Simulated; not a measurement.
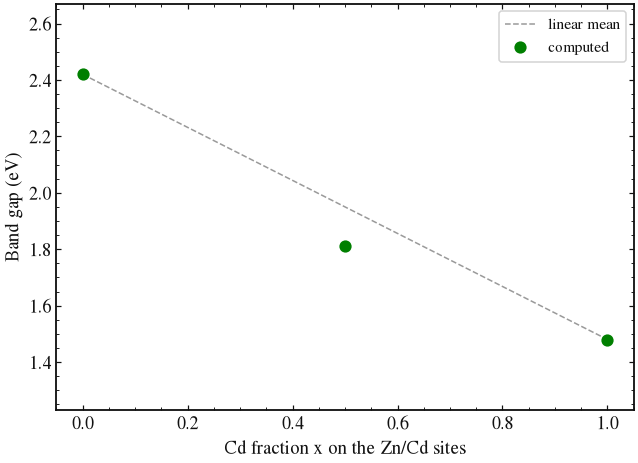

Band gap against composition for ordered alloys between ZnSe (x = 0) and CdSe (x = 1) on the zincblende lattice, each cell relaxed with r2SCAN. Gaps are the smallest over the k points computed, and direct or indirect in the zone of each ordered cell. HSE06, built-in PAW set, no spin polarisation, no spin-orbit coupling.

How large is the bowing?

With b = (linear mean − gap)/[x(1 − x)], the cells give 0.6 eV for ZnCdSe₂ (CuAu order).

```
   cell     x  atoms         space group  volume (Å³/atom)  gap (eV)    kind
   ZnSe  0.00      2               F-43m             22.72      2.42  direct
ZnCdSe₂  0.50      4  P-4m2 (CuAu order)             25.65      1.81  direct
   CdSe  1.00      2               F-43m             28.87      1.48  direct
```

The end compounds differ by 8.3 % in lattice parameter (cube root of the volume). Small ordered cells aren't random alloys; their gaps depend on the ordering. Spin-orbit coupling is left out, which matters for Se. The PAW data sets were made with another functional. ZnSe and ZnCdSe₂: the k mesh is thin for exact exchange. ZnCdSe₂: the cell was built by a generator and needn't be a form met in nature. The usual form of CdSe is wurtzite, though both occur.

Cost: 3 timed runs behind this (HSE06 single point; inputs of 2 to 4 atoms) needed 53 s to 4 min of wall time each, on 2 to 4 threads of Intel Xeon at 2.7 GHz (where recorded). Launch command of the longest: `dft run input.yaml --threads 2 --pin off --max-ram 2211MiB --backend cpu --events-out ev --progress --plain --runs-dir out`. Some hosts were shared, and the program was a development build.
